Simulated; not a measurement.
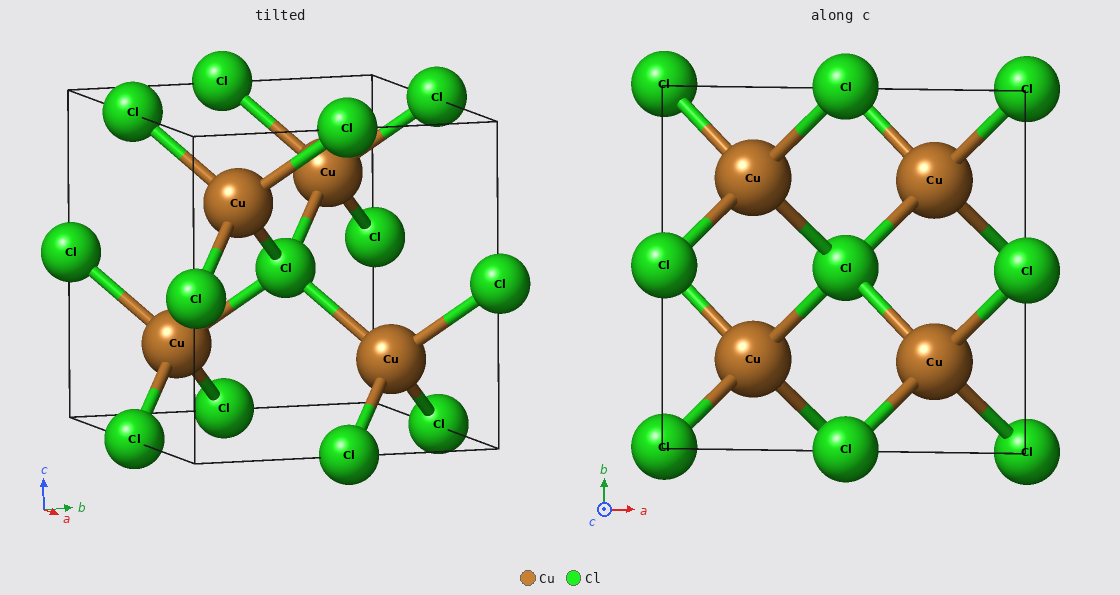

A ball-and-stick rendering, viewed slightly off an axis and along the c axis. Lines trace the edges of the drawn cell (a repeat of the simulation cell).

CuCl, a = 5.320 Å, b = 5.320 Å, c = 5.320 Å, α = 90.81°, β = 90.81°, γ = 90.81°. Strictly the space group is R3m (No. 160, within 0.01 Å). It is a distorted form of a face-centred cubic structure, space group F-43m (No. 216) within 0.25 Å: zinc blende (sphalerite type). It goes back to a structure type filled with these elements by a generator (whether the compound takes this form wasn't checked). The cell was then strained or its atoms displaced on purpose. It went into a calculation with the program.

This one geometry was computed with an electronic-structure code (DFT, plane waves, PAW) at three levels of theory: r2SCAN, PBE and HSE06. It was relaxed with r2SCAN and then strained.

**Which level gives the highest pressure at this volume, and what does that say about its equilibrium volume?**

Highest: HSE06 (3.9 GPa), which points to the largest equilibrium volume. Lowest, with the smallest volume: r2SCAN (1.2 GPa). Levels within 0.5 GPa of each other can't be told apart.

**How does the band gap change with the level of theory?**

PBE: a gap of 0.62 eV, direct; r2SCAN: a gap of 1.00 eV, direct; HSE06: a gap of 2.42 eV, direct.

**Collect the results in a table.**

| level | cutoff (eV) | k-mesh of the run's cell | gap (eV) | pressure (GPa) |
| --- | --- | --- | --- | --- |
| r2SCAN | 500 | 8×8×8 | 1.00 | 1.2 |
| PBE | 420 | 8×8×8 | 0.62 | 3.3 |
| HSE06 | 420 | 6×6×6 | 2.42 | 3.9 |

Gaps are taken on the k-mesh or band path of each run.

Wall-clock times with 2 atoms in the input: PBE single point, 1.7 s; r2SCAN single point, 3.2 s; HSE06 single point, 28 s. They ran on 4 threads (processor not recorded). Launch command: `dft run input.yaml --threads 4 --pin off --max-ram 3686MiB --backend cpu --events-out ev --progress --plain --runs-dir out`. This isn't a like-for-like benchmark. The program was a development build.
